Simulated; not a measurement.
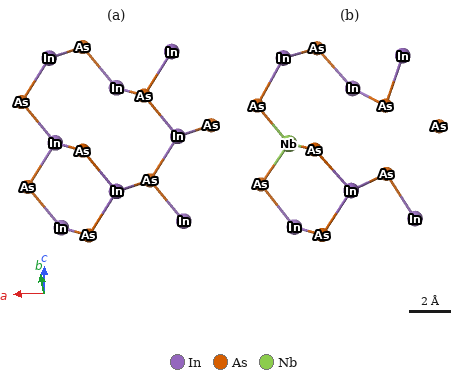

Left: perfect InAs. Right: the same region with a pair of point defects, after relaxing the atoms in a supercell of 64 sites. The picture is a ball-and-stick view of the atoms within 6.0 Å of one point, in a slice 4.2 Å thick across the line of sight, seen from a free direction.

Level of theory: DFT, PBEsol, PAW, plane waves. (plane-wave cutoff 420 eV; k-point mesh 1 × 1 × 1; mesh shifted by (0.25, 0.25, 0.25); collinear spin) Fermi-Dirac smearing of 0.01 eV. A uniform background neutralises the charged cell. The axes drawn are those of the host's conventional cell.

Question: What kind of defect was made?

Answer: An indium atom is replaced by niobium and an indium atom is taken out (a vacancy), the two sites 6.1 Å apart.

The charge state of the cell is +1.

Question: What does the relaxation do around it?

Answer: In the host the In atom has 4 As at 2.64 Å; the Nb atom ends with 4 As at 2.47 to 2.50 Å. Around the empty In site the host had 4 As at 2.64 Å; after relaxation the nearest atoms are 4 As at 1.98 to 2.27 Å. Of the host's atoms, an arsenic atom moves furthest from its site, by 0.66 Å. The cell's net moment is 1.97 μB.

Limits of the set-up: the cell is charged, on a uniform background, and energies carry no finite-size correction.

Time and hardware: the PBEsol relaxation behind this (63 atoms in its input) took 12 s on one NVIDIA GB200 GPU, with 8 threads of Arm Neoverse V2. Command: `dft run in.yaml --threads 8 --pin off --max-ram 118750MiB --runs-dir r --events-out ev --progress --plain --backend cuda --devices 0, --max-vram 170GiB`. The machine was shared, so the time is rough. The program was a development build.
